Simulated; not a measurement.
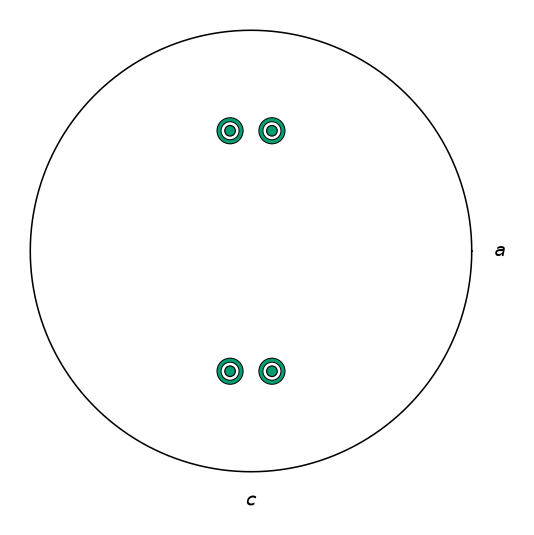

Stereographic projection: filled dots lie in the upper hemisphere, open rings in the lower. The b axis points at the viewer. The poles are all faces of one general form. Computed from the symmetry operations of a computed or model structure of composition SiGe, which need not be its known form.

Which point group is this?

mmm (D2h), order 8, orthorhombic system: three twofold axes, three mirror planes, an inversion centre.

Which physical properties does it allow?

It is centrosymmetric, so neither piezoelectric nor pyroelectric; it is not chiral.

Timing: the r2SCAN relaxation behind this needed 62 s of wall time on 2 threads of Arm Neoverse N1. Shared host; development build.
